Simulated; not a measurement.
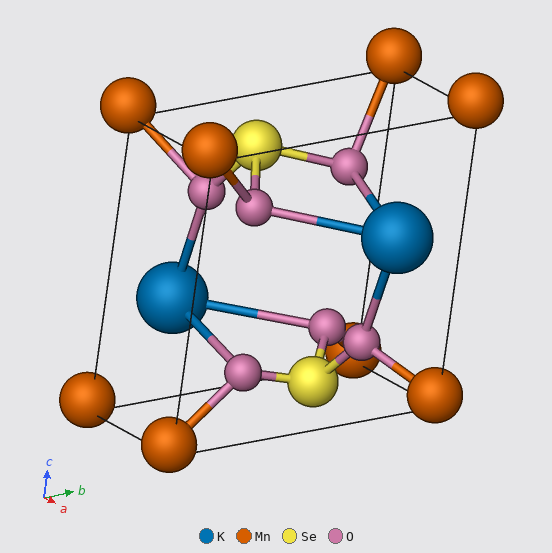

This ball-and-stick model is shown slightly off an axis. The cell (the run's own, in a reduced setting) is drawn as a box.

```
CELL_PARAMETERS angstrom
-2.88740 5.00186 -0.00123
-5.77829 -0.00201 -0.00003
-2.88853 1.66506 6.40397
ATOMIC_POSITIONS crystal
K 0.79188 0.82414 0.57294
K 0.21940 0.18224 0.39039
Mn 0.98775 0.98695 0.04114
Se 0.33361 0.38667 0.89080
Se 0.64027 0.62661 0.09503
O 0.22881 0.25394 0.74183
O 0.75744 0.26764 0.76409
O 0.23438 0.78938 0.73564
O 0.73362 0.76186 0.22072
O 0.74810 0.31571 0.19419
O 0.28355 0.77355 0.20083
```

All computed values are from DFT, PAW plane waves, PBE+U. Settings: cutoff 420 eV, k-points about 0.33 Å⁻¹ apart, Fermi-Dirac smearing of 0.026 eV, U_eff = 3.63 eV on Mn d, collinear spins. The state is ferromagnetic.

Question: What does a Bader analysis give?

Answer: K +0.86 e; Mn +1.51 e; Se +1.13 to +2.01 e; O -1.24 to -0.91 e.

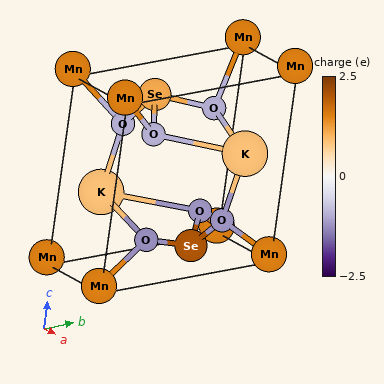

The atoms coloured by those charges.

Shown is a known structure type with the cell strained and the atoms shaken on purpose, as it stood before any relaxation. It was run through an electronic-structure code as a DFT input.

At this level of theory the cell isn't at rest (force components up to 7.6 eV/Å), so its distances can differ from those at equilibrium, the more so the softer the solid, and its magnetic state may change on relaxation.

Timing: the run behind this (11 atoms in its input) needed 97 s of wall time on 2 threads (processor not recorded). The program was a development build.
